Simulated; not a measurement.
**Rb2Pb2O3: density, localisation and related maps**

```yaml
crystal:
  lattice:
    - [8.66371, 0.00000, 0.00000]
    - [0.00000, 8.66371, 0.00000]
    - [0.00000, 0.00000, 8.66371]
  atoms:
    - { symbol: Rb, position: [0.01617, 0.01617, 0.01617] }
    - { symbol: Rb, position: [0.51617, 0.51617, 0.51617] }
    - { symbol: Rb, position: [0.98383, 0.48383, 0.01617] }
    - { symbol: Rb, position: [0.48383, 0.98383, 0.51617] }
    - { symbol: Rb, position: [0.01617, 0.98383, 0.48383] }
    - { symbol: Rb, position: [0.51617, 0.48383, 0.98383] }
    - { symbol: Rb, position: [0.48383, 0.01617, 0.98383] }
    - { symbol: Rb, position: [0.98383, 0.51617, 0.48383] }
    - { symbol: O, position: [0.28376, 0.00000, 0.25000] }
    - { symbol: O, position: [0.78376, 0.50000, 0.75000] }
    - { symbol: O, position: [0.21624, 0.00000, 0.75000] }
    - { symbol: O, position: [0.71624, 0.50000, 0.25000] }
    - { symbol: O, position: [0.25000, 0.28376, 0.00000] }
    - { symbol: O, position: [0.75000, 0.78376, 0.50000] }
    - { symbol: O, position: [0.75000, 0.21624, 0.00000] }
    - { symbol: O, position: [0.25000, 0.71624, 0.50000] }
    - { symbol: O, position: [0.00000, 0.25000, 0.28376] }
    - { symbol: O, position: [0.50000, 0.75000, 0.78376] }
    - { symbol: O, position: [0.00000, 0.75000, 0.21624] }
    - { symbol: O, position: [0.50000, 0.25000, 0.71624] }
    - { symbol: Pb, position: [0.25210, 0.25210, 0.25210] }
    - { symbol: Pb, position: [0.75210, 0.75210, 0.75210] }
    - { symbol: Pb, position: [0.74790, 0.24790, 0.25210] }
    - { symbol: Pb, position: [0.24790, 0.74790, 0.75210] }
    - { symbol: Pb, position: [0.25210, 0.74790, 0.24790] }
    - { symbol: Pb, position: [0.75210, 0.24790, 0.74790] }
    - { symbol: Pb, position: [0.24790, 0.25210, 0.74790] }
    - { symbol: Pb, position: [0.74790, 0.75210, 0.24790] }
```

Space group I2₁3; built by placing these elements on a known structure type; computed pressure about 2 GPa in this cell.

Method: DFT, PAW plane waves, PBE.

In a PAW calculation such maps are meaningful between the atoms, not at the nuclei.

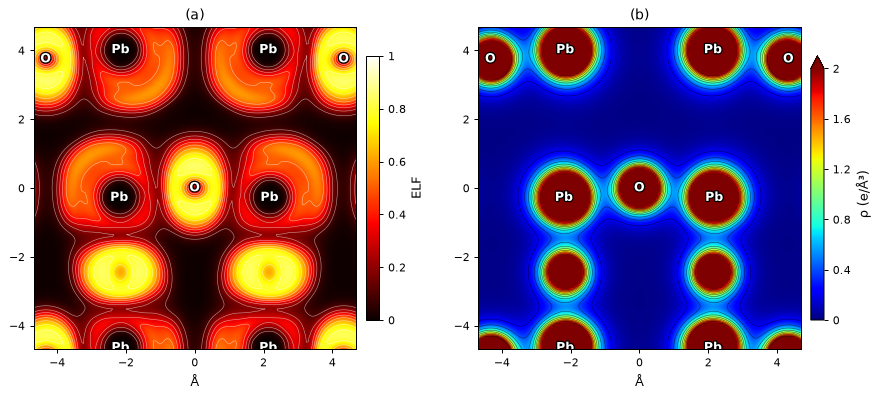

Figure 1. (a) electron localisation function; (b) valence electron density on the (010) plane of the conventional cell.

What do the fields say about this system?

The plane passes through O and Pb nuclei. Atoms just off the plane (O, 0.3 Å away) can leave unmarked features too. Pb–O (2.20 Å): ρ is about 0.57 e/Å³ halfway; the ELF peaks at about 0.75 in the valence shell of O, 0.6 Å from its nucleus, and drops to about 0.20 between the two atoms. Between the atoms the lowest density in this plane is 0.01 e/Å³.

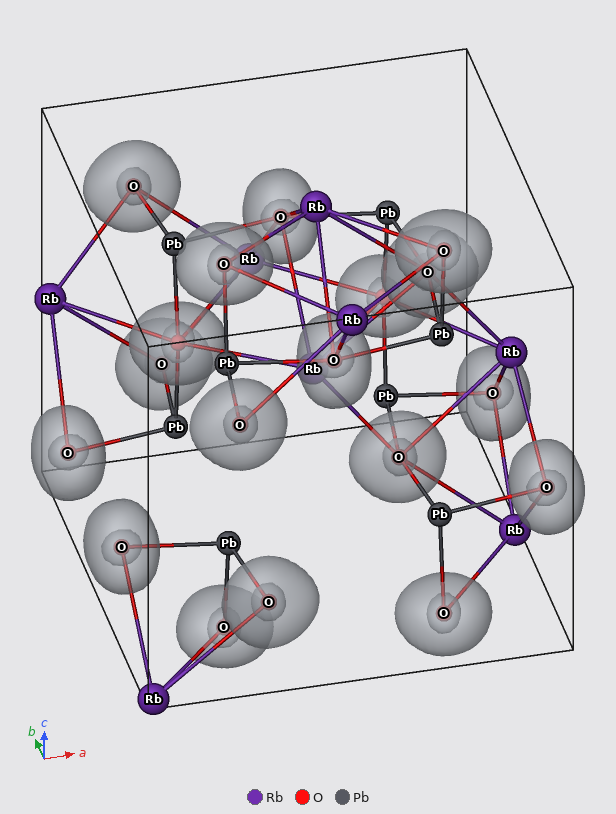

Figure 2. Isosurface of the ELF at 0.7 (grey), seen at an oblique angle. Core shells and regions of very low density are left out. Sticks mark near contacts.

Identify the bonds, lone pairs and shells in this picture.

The surface consists of twelve regions wrapped around O (the valence shell of each), counted in one cell of 28 atoms. Regions shared between cells count once. Along the contacts the grid gives the following. Rb–O (2.89 Å): the ELF is about 0.05 at the midpoint; a largely ionic contact.

How much charge does the calculation move between the atoms?

Electrons move from Rb and Pb towards O. Bader charges: Rb +0.79, O −1.23 and Pb +1.06 e.

The run behind this (14 atoms in its input) took 1.9 min (wall time) on 2 threads of Arm Neoverse V1, with a peak memory of 0.7 GiB. Launch command: `dft run input.yaml --threads 2 --pin off --max-ram 2560MiB --backend cpu --events-out ev --progress --plain --runs-dir out`. The host was shared with other jobs. The program was a development build.
